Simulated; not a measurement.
# Geometry relaxation of CoSn3 (part 3 of 3)

The same run, continued: CoSn3 (Pm-3m, 4 atoms in the cell); DFT r2SCAN, scalar-relativistic, plane waves, PAW, spin-polarised; cutoff 500 eV, 6×6×6 k-mesh, Gaussian smearing of 0.1 eV, collinear spins. The structure was built on a prototype by a generator; it need not be a known phase.

Geometry of the input (Å; fractional positions):
```
4.2557  0.0000  0.0000
0.0000  4.2557  0.0000
0.0000  0.0000  4.2557
Sn 0.0000  0.5000  0.5000
Sn 0.5000  0.0000  0.5000
Sn 0.5000  0.5000  0.0000
Co 0.0000  0.0000  0.0000
```

Log, continued:
```
SCF iter   1: F=—  HF=-23245.187652 eV  |F-HF|=—  |Δ(HF+E_count)|=         —  Δρ=5.34e-4 (↑2.00e-4 ↓5.34e-4)  dr2=3.28e-4  dr2_τ=1.68e-5  dr2_m=3.81e-5  M=2.011 μB ∫|m|=2.344 μB  β_m=1.00  ethr=4.42e-7  ⟨swp⟩=3.0  Hψ=9610  notcnv=0
preconditioner: auto → Kerker (q_TF=auto, 2.416 Å⁻¹)  [metal: Δε(μ)=0.039 eV  Ē_g=17.885 eV  σ=0.100 eV  W_gap=0.22  n_scr=18 (ndim 8)  ℏωp=27.9 eV  f_vac=0.000  D(μ)=3.12/eV (n_scr^D=26)]
spin=Collinear: Kerker preconditioning applied to the charge; magnetization (m = ρ↑ − ρ↓) channel mixes plain (no charge-response kernel on spin).
SCF iter   2: F=—  HF=-23245.188218 eV  |F-HF|=—  |Δ(HF+E_count)|=   5.66e-4  Δρ=2.20e-4 (↑1.95e-4 ↓2.20e-4)  dr2=1.28e-4  dr2_τ=5.62e-6  dr2_m=3.47e-7  M=2.010 μB ∫|m|=2.344 μB  β_m=1.00  ethr=4.42e-7  ⟨swp⟩=2.0  Hψ=1690  notcnv=0  κ⁻¹=1.0e0(r=1)
SCF iter   3: F=—  HF=-23245.188323 eV  |F-HF|=—  |Δ(HF+E_count)|=   1.05e-4  Δρ=1.10e-4 (↑1.10e-4 ↓9.10e-5)  dr2=3.11e-5  dr2_τ=1.06e-6  dr2_m=2.11e-7  M=2.009 μB ∫|m|=2.344 μB  β_m=1.00  ethr=2.18e-7  ⟨swp⟩=1.2  Hψ=1507  notcnv=0  κ⁻¹=9.5e-2(r=2)
SCF iter   4: F=—  HF=-23245.188342 eV  |F-HF|=—  |Δ(HF+E_count)|=   1.94e-5  Δρ=7.29e-5 (↑4.68e-5 ↓7.29e-5)  dr2=3.87e-6  dr2_τ=1.09e-7  dr2_m=2.19e-7  M=2.009 μB ∫|m|=2.344 μB  β_m=1.00  ethr=5.27e-8  ⟨swp⟩=2.0  Hψ=2580  notcnv=0  κ⁻¹=6.1e-3(r=3)
SCF iter   5: F=—  HF=-23245.188350 eV  |F-HF|=—  |Δ(HF+E_count)|=   7.98e-6  Δρ=5.30e-5 (↑3.01e-5 ↓5.30e-5)  dr2=1.50e-6  dr2_τ=9.47e-8  dr2_m=1.92e-7  M=2.010 μB ∫|m|=2.345 μB  β_m=1.00  ethr=6.56e-9  ⟨swp⟩=2.0  Hψ=2664  notcnv=0  κ⁻¹=1.7e-3(r=4)
SCF iter   6: F=—  HF=-23245.188357 eV  |F-HF|=—  |Δ(HF+E_count)|=   7.29e-6  Δρ=3.48e-5 (↑1.96e-5 ↓3.48e-5)  dr2=6.51e-7  dr2_τ=9.51e-8  dr2_m=1.90e-7  M=2.010 μB ∫|m|=2.345 μB  β_m=1.00  ethr=2.54e-9  ⟨swp⟩=2.0  Hψ=2678  notcnv=0  κ⁻¹=8.0e-5(r=5)
SCF iter   7: F=—  HF=-23245.188362 eV  |F-HF|=—  |Δ(HF+E_count)|=   4.93e-6  Δρ=3.04e-5 (↑1.49e-5 ↓3.04e-5)  dr2=6.91e-7  dr2_τ=5.27e-8  dr2_m=1.18e-7  M=2.010 μB ∫|m|=2.346 μB  β_m=1.00  ethr=1.10e-9  ⟨swp⟩=2.0  Hψ=1741  notcnv=0  κ⁻¹=3.7e-5(r=6)
SCF iter   8: F=—  HF=-23245.188373 eV  |F-HF|=—  |Δ(HF+E_count)|=   1.11e-5  Δρ=2.12e-5 (↑8.31e-6 ↓2.12e-5)  dr2=4.26e-7  dr2_τ=8.34e-9  dr2_m=6.06e-8  M=2.011 μB ∫|m|=2.347 μB  β_m=1.00  ethr=1.10e-9  ⟨swp⟩=2.7  Hψ=2777  notcnv=0  κ⁻¹=1.2e-5(r=7)
SCF iter   9: F=—  HF=-23245.188381 eV  |F-HF|=—  |Δ(HF+E_count)|=   7.83e-6  Δρ=6.48e-6 (↑6.48e-6 ↓5.34e-6)  dr2=3.50e-8  dr2_τ=1.35e-9  dr2_m=1.04e-8  M=2.013 μB ∫|m|=2.348 μB  β_m=1.00  ethr=7.22e-10  ⟨swp⟩=3.1  Hψ=2954  notcnv=0  κ⁻¹=5.2e-6(r=8)
SCF iter  10: F=—  HF=-23245.188382 eV  |F-HF|=—  |Δ(HF+E_count)|=   2.05e-7  Δρ=2.76e-6 (↑2.76e-6 ↓2.57e-6)  dr2=1.27e-8  dr2_τ=4.78e-10  dr2_m=3.28e-10  M=2.014 μB ∫|m|=2.349 μB  β_m=1.00  ethr=5.93e-11  ⟨swp⟩=3.0  Hψ=2912  notcnv=0  κ⁻¹=2.2e-6(r=8)
SCF iter  11: F=—  HF=-23245.188382 eV  |F-HF|=—  |Δ(HF+E_count)|=   3.09e-8  Δρ=3.27e-6 (↑3.27e-6 ↓3.19e-6)  dr2=1.86e-8  dr2_τ=1.52e-10  dr2_m=3.43e-11  M=2.014 μB ∫|m|=2.349 μB  β_m=1.00  ethr=2.15e-11  ⟨swp⟩=2.8  Hψ=2778  notcnv=0  κ⁻¹=3.3e-6(r=8)
SCF iter  12: F=—  HF=-23245.188382 eV  |F-HF|=—  |Δ(HF+E_count)|=   9.94e-9  Δρ=1.48e-6 (↑1.48e-6 ↓7.93e-7)  dr2=1.68e-9  dr2_τ=3.91e-11  dr2_m=1.61e-10  M=2.014 μB ∫|m|=2.349 μB  β_m=1.00  ethr=2.15e-11  ⟨swp⟩=2.5  Hψ=2716  notcnv=0  κ⁻¹=1.1e-4(r=8)
SCF iter  13: F=—  HF=-23245.188382 eV  |F-HF|=—  |Δ(HF+E_count)|=   4.31e-9  Δρ=6.89e-7 (↑5.41e-7 ↓6.89e-7)  dr2=3.02e-10  dr2_τ=2.22e-11  dr2_m=1.66e-10  M=2.014 μB ∫|m|=2.349 μB  β_m=1.00  ethr=2.85e-12  ⟨swp⟩=2.0  Hψ=2667  notcnv=0  κ⁻¹=2.2e-5(r=8)
SCF iter  14: F=-23245.188382 eV  HF=-23245.188382 eV  |F-HF|=1.42e-10  |Δ(HF+E_count)|=   1.83e-8  Δρ=4.19e-7 (↑1.10e-7 ↓4.19e-7)  dr2=2.16e-10  dr2_τ=2.05e-12  dr2_m=2.88e-11  M=2.014 μB ∫|m|=2.349 μB  ethr=1.00e-12  ⟨swp⟩=2.1  Hψ=5044  notcnv=0
SCF 4 converged in 14 iterations: F = -23245.188382 eV  dr2 = 2.16e-10
relax step   4: F+E_penalty+E_count = -23245.18838154 eV  Δ(F+E_penalty+E_count) = -5.421e-3 eV  max|allowed force component| = 2.286e-29 eV/Å  Δτ_max = 0.0000 Å  P = +0.241 GPa  Ω = 90.483 Å³  stress off target by 2.41e-1 GPa  SCF on the basis re-selected at this cell (its energy is not comparable with the rows above)  (14 SCF iters)
```

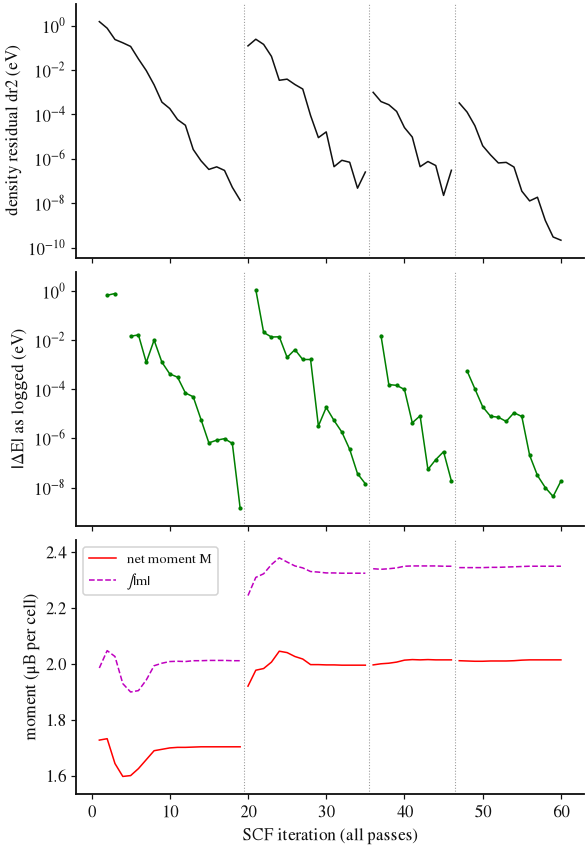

Convergence of the self-consistent field: density residual dr2, size of the energy change and magnetic moment against the SCF iteration. The dotted lines part the SCF passes of the relaxation: geometry steps, rejected trials and re-solves on a re-selected basis. The passes take 19, 16, 11 and 14 iterations. The net moment goes from 1.7 to 2.0 μB per cell.

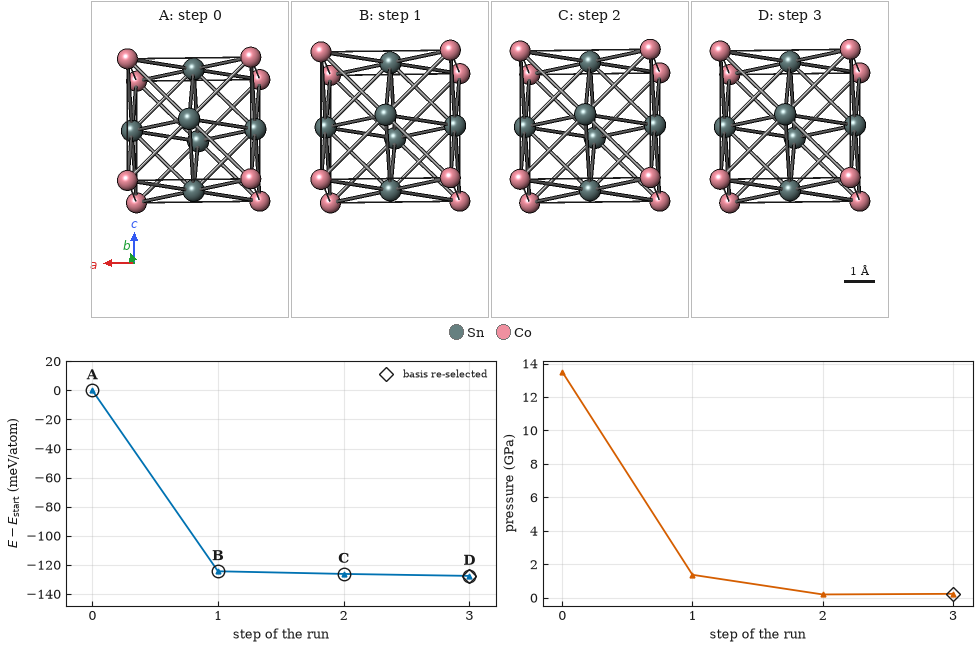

Frames of the relaxation (ball-and-stick view of the cell of the calculation, seen at an oblique angle) above the curves, on which the letters mark them (the first geometry is step 0 here and step 1 in the log).

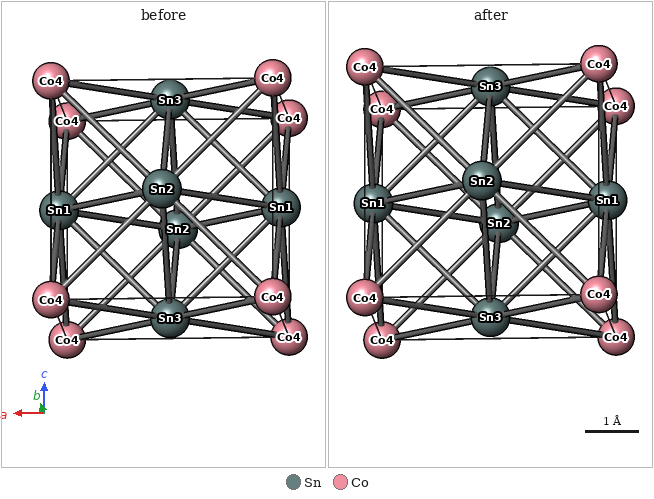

Before (left) and after (right) the relaxation, at one scale (ball-and-stick view of the cell of the calculation, seen at an oblique angle). Over 2 geometry steps the energy falls by 126 meV per atom. All forces vanish by symmetry, so only the cell relaxes. Pressure: 13.51 GPa at the start and 0.24 GPa at the end. No atom moves by more than 0.005 Å relative to the cell. The drawn cell changes as follows: a = b = c 4.256 → 4.489 Å (+5.5 %); the volume changes by +17.4 %. Among the contacts that change: Sn1–Sn2 3.009 → 3.174 Å, Sn1–Co4 3.009 → 3.174 Å. The space group stays Pm-3m (No. 221). A last SCF at the same geometry on a re-selected plane-wave basis shifts the energy by −1.4 meV per atom. (Atoms are counted from 1 in the order of the input.)

```
basis re-selected at this cell: Δ(F+E_penalty+E_count) = -5.421e-3 eV, ΔP = +0.037 GPa vs the last step (what re-selecting the basis moved, of the pressure what is left beyond the Pulay correction that the steps carried, after the strain that the cell walked since its last selection, with what the two solves' SCF thresholds leave and, on support functions, any second-order correction that the steps lacked; it is no measure of the basis error at this ecutwfc). The dense FFT grid was sized anew with the basis: this SCF ran on 36×36×36 points, the steps before it on 32×32×32, so part of this shift can come from that change (see relax.cell in the input reference). This SCF's stress stands 2.41e-1 GPa from its target on what of the cell is left free (relax.cell.stress_tol is 5.00e-1 GPa) and its largest allowed force component is 2.29e-29 eV/Å (relax.f_tol is 5.00e-2 eV/Å): within both
SCF converged after 14 iterations
Stability not checked: this state was not tested for a lower state beside it, because the mixer in use, unlike msr1, does not test its closes by its own steps (another_mixer; see scf.mixing.algorithm and scf.lower_state_search)
Magnetization: 2.0136 μB (30.5068 up, 28.4932 down)
Absolute magnetization: 2.3465 μB (∫|ρ↑−ρ↓|, with the PAW one-centre terms)
Spin contamination: 0.2099 ħ² per cell (⟨S²⟩ above its minimum at these occupations)
Per-site moments (μB) at R_I (Å): [(-0.0035621984300654914, 1.3094782018947875), (-0.003562198430065372, 1.3094782018947875), (-0.0035621984300650386, 1.3094782018947875), (2.084129833154109, 1.3094782018947875)]
Free energy (F): -23245.188382 eV
Harris-Foulkes:  -23245.188382 eV  (|F-HF|=1.42e-10)
Internal energy: -23245.172825 eV  (E = F + TS)
E sigma→0 (E₀):  -23245.180603 eV
Entropy (-TS):   -0.015557 eV (-3.889 meV/atom)
Fermi energy:    12.296156 eV
--- Per-component energies (eV) ---
  E_band       = -591.104874
  E_kinetic    = 1007.425154
  E_local      = -5975.272665  (includes V_loc(G=0)·N_el)
  E_nonlocal   = 370.650558
  E_hartree    = 3059.291316
  E_xc         = -1278.944657
  E_vxc        = -539.460925  (∫ρ·V_xc dr)
  E_paw        = -14006.962182  (= ΣΔE_a)
  E_vpaw       = -1607.606638  (= ΣTr[D̂ρ^β])
  E_aug_tail   = 0.000039  (compensation charges beyond the density's cutoff)
  E_vtau       = 34.576050  (kinetic-family band-sum trace: ∫τ·v_τ [+ j·A + Jᵃ·Aᵃ] dr)
  E_ewald      = -6423.271142
  E_core_change = 1.910753  (= ΣΔE_core)
  E_smearing   = -0.015557  (= −TS)
  E_closure    = -0.000000  (closes the sum)
  Σ components = -23245.188382   (vs F -23245.188382, Δ=0.00e0)
--- Forces (eV/Å), atoms counted from 1 ---
  atom   1  Sn     0.00000000     0.00000000    -0.00000000
  atom   2  Sn     0.00000000     0.00000000     0.00000000
  atom   3  Sn     0.00000000     0.00000000     0.00000000
  atom   4  Co    -0.00000000    -0.00000000    -0.00000000
  max |Σ_I F_I| component: 3.48e-29 eV/Å
--- Stress (GPa, compression-positive) ---
        0.240836       0.000000      -0.000000
       -0.000000       0.240836       0.000000
       -0.000000       0.000000       0.240836
  P = ⅓ Tr σ = 0.2408 GPa (2.408 kbar)
--- Band table (eV; the first three rows and the last of 40) ---
  k-point 0 ↑: bands = ["-88.0173", "-49.8758", "-49.8758", "-49.8758", "-10.2546", "-10.2546", "-10.2546", "-10.2410", "-10.0839", "-10.0839", "-9.9690", "-9.9690", "-9.9690", "-9.9570", "-9.9570", "-9.8403", "-9.8300", "-9.8300", "-9.8300", "0.1983", "7.5013", "7.5013", "8.5859", "8.5859", "8.5859", "8.8194", "8.8194", "8.8194", "10.2556", "10.2556", "12.0688", "15.3503", "15.3503", "15.3503", "16.8139", "16.8139", "16.8139"]
  k-point 1 ↑: bands = ["-88.0173", "-49.8758", "-49.8758", "-49.8758", "-10.2512", "-10.2286", "-10.2286", "-10.2234", "-10.0815", "-10.0688", "-9.9724", "-9.9716", "-9.9700", "-9.9700", "-9.9566", "-9.8594", "-9.8594", "-9.8534", "-9.8300", "0.4166", "5.9028", "7.6559", "8.4501", "8.4501", "8.8204", "9.1944", "9.1944", "9.2893", "10.0949", "10.7661", "13.0718", "14.6555", "14.6555", "14.7040", "15.6968", "16.5547", "16.5547"]
  k-point 2 ↑: bands = ["-88.0174", "-49.8758", "-49.8758", "-49.8758", "-10.2441", "-10.1794", "-10.1568", "-10.1568", "-10.0763", "-10.0307", "-10.0100", "-9.9794", "-9.9781", "-9.9781", "-9.9561", "-9.9323", "-9.9323", "-9.8875", "-9.8300", "1.0493", "4.0278", "8.0905", "8.3461", "8.3461", "8.8224", "9.5851", "9.6185", "10.0081", "10.0081", "11.4423", "12.9889", "12.9889", "13.8516", "14.0055", "15.8428", "17.1190", "17.1190"]
  k-point 19 ↓: bands = ["-84.8254", "-46.7606", "-46.7606", "-46.7606", "-10.1552", "-10.1552", "-10.1552", "-10.1154", "-10.1154", "-10.1154", "-10.1072", "-9.9776", "-9.9776", "-9.9776", "-9.9336", "-9.9336", "-9.8442", "-9.8442", "-9.8442", "5.0518", "5.0518", "5.0518", "6.4744", "7.7363", "7.7363", "7.7363", "10.9298", "10.9584", "10.9584", "12.8068", "12.8068", "12.8068", "19.8740", "19.8740", "20.3308", "20.3308", "20.3308"]
--- Relaxed structure (3 steps of the walk, 3 accepted, 1 SCFs on fresh bases) ---
  F+E_penalty+E_count = -23245.18838154 eV   max|allowed force component| = 2.286e-29 eV/Å   (the final SCF, on the basis selected at the relaxed cell)
  cell:  # Å, volume = 90.4832 Å³
    - [4.489410503640102, 1.5567933717130154e-33, 6.419766481290786e-34]
    - [1.4283980420871998e-33, 4.489410503640102, 0.0]
    - [6.419766481290786e-34, 0.0, 4.489410503640102]
  atoms:
    - { symbol: Sn, position: [-1.555645040330353e-35, 0.5, 0.5] }
    - { symbol: Sn, position: [0.5, -1.4377931433357903e-35, 0.5] }
    - { symbol: Sn, position: [0.5, 0.5, -8.485336583621185e-36] }
    - { symbol: Co, position: [-9.899559347553951e-36, 4.4783720858011714e-36, 2.8284455278722972e-36] }
--- Löwdin populations: 4 sites ---
  site symbol       q [e]    m [muB]
     0     Sn     14.1176    -0.0096
     1     Sn     14.1176    -0.0096
     2     Sn     14.1176    -0.0096
     3     Co     16.3775     2.0590
  spilling = 0.004571 (of n_electrons = 59.000000)
```

File populations.tsv:
```
# site	symbol	l	j	q_up	q_dn
# orbitals = lowdin
# n_electrons = 59.000000
# spilling = 0.004571
0	Sn	0_5S	-	0.827001	0.805891
0	Sn	1_5P	-	1.230186	1.261001
0	Sn	2_4D	-	4.996810	4.996717
1	Sn	0_5S	-	0.827001	0.805891
1	Sn	1_5P	-	1.230186	1.261001
1	Sn	2_4D	-	4.996810	4.996717
2	Sn	0_5S	-	0.827001	0.805891
2	Sn	1_5P	-	1.230186	1.261001
2	Sn	2_4D	-	4.996810	4.996717
3	Co	0_3S	-	0.995559	0.996008
3	Co	0_4S	-	0.338042	0.302433
3	Co	1_3P	-	2.998972	2.998581
3	Co	2_3D	-	4.885664	2.862219
```

Trajectory as extended XYZ (Å, eV, eV/Å), 4 frames, from step=1 to step=4:
```
4
Lattice="4.2557 0.0000 0.0000 0.0000 4.2557 0.0000 0.0000 0.0000 4.2557" Properties=species:S:1:pos:R:3:forces:R:3 step=1 energy=-23244.67817 pressure_GPa=13.51
Sn    0.0000    2.1279    2.1279    0.0000   0.0000   0.0000
Sn    2.1279    0.0000    2.1279    0.0000   0.0000   0.0000
Sn    2.1279    2.1279    0.0000    0.0000   0.0000   0.0000
Co    0.0000    0.0000    0.0000    0.0000   0.0000   0.0000
4
Lattice="4.4632 0.0000 0.0000 0.0000 4.4632 0.0000 0.0000 0.0000 4.4632" Properties=species:S:1:pos:R:3:forces:R:3 step=2 energy=-23245.17564 pressure_GPa=1.38
Sn    0.0000    2.2316    2.2316    0.0000   0.0000   0.0000
Sn    2.2316    0.0000    2.2316    0.0000   0.0000   0.0000
Sn    2.2316    2.2316    0.0000    0.0000   0.0000   0.0000
Co    0.0000    0.0000    0.0000    0.0000   0.0000   0.0000
4
Lattice="4.4894 0.0000 0.0000 0.0000 4.4894 0.0000 0.0000 0.0000 4.4894" Properties=species:S:1:pos:R:3:forces:R:3 step=3 energy=-23245.18296 pressure_GPa=0.20
Sn    0.0000    2.2447    2.2447    0.0000   0.0000   0.0000
Sn    2.2447    0.0000    2.2447    0.0000   0.0000   0.0000
Sn    2.2447    2.2447    0.0000    0.0000   0.0000   0.0000
Co    0.0000    0.0000    0.0000    0.0000   0.0000   0.0000
4
Lattice="4.4894 0.0000 0.0000 0.0000 4.4894 0.0000 0.0000 0.0000 4.4894" Properties=species:S:1:pos:R:3:forces:R:3 step=4 energy=-23245.18838 pressure_GPa=0.24
Sn    0.0000    2.2447    2.2447    0.0000   0.0000   0.0000
Sn    2.2447    0.0000    2.2447    0.0000   0.0000   0.0000
Sn    2.2447    2.2447    0.0000    0.0000   0.0000   0.0000
Co    0.0000    0.0000    0.0000    0.0000   0.0000   0.0000
```

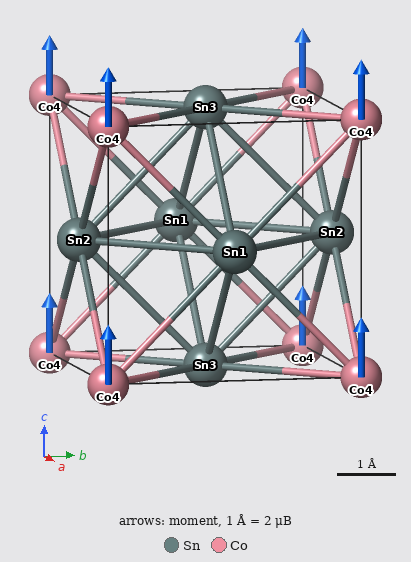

Magnetic moments of the sites as blue arrows (ball-and-stick view of the cell of the calculation, seen slightly off an axis; atoms are numbered from 1 in the order of the input); small moments hardly show. The run is collinear, so the axis drawn is arbitrary. Site moments: Co4 (2.08 μB). They are counted near the atoms and needn't add up to the moment of the cell.

Summary:

- outcome: converged
- space group (tolerance 0.01 Å): Pm-3m (221)
- electrons treated: 59
- free energy: −23245.1884 eV
- Fermi energy: 12.296 eV
- gap on the k-point mesh: none (metallic)
- net moment of the cell: 2.01 μB
- integrated absolute moment: 2.35 μB
- pressure: 0.24 GPa
- final volume: 90.48 Å³
- largest force (length of the vector) at the end: under 0.001 eV/Å
- final cell: a = 4.489 Å, b = 4.489 Å, c = 4.489 Å, α = 90.00°, β = 90.00°, γ = 90.00°
- wall time: 3 min
- peak memory: 0.73 GiB

Remarks:

The electronic state found may not be the lowest one.

Hardware: one thread of Intel Xeon at 2.5 GHz (Skylake/Cascade Lake). The host was shared with other jobs. The program was a development build.
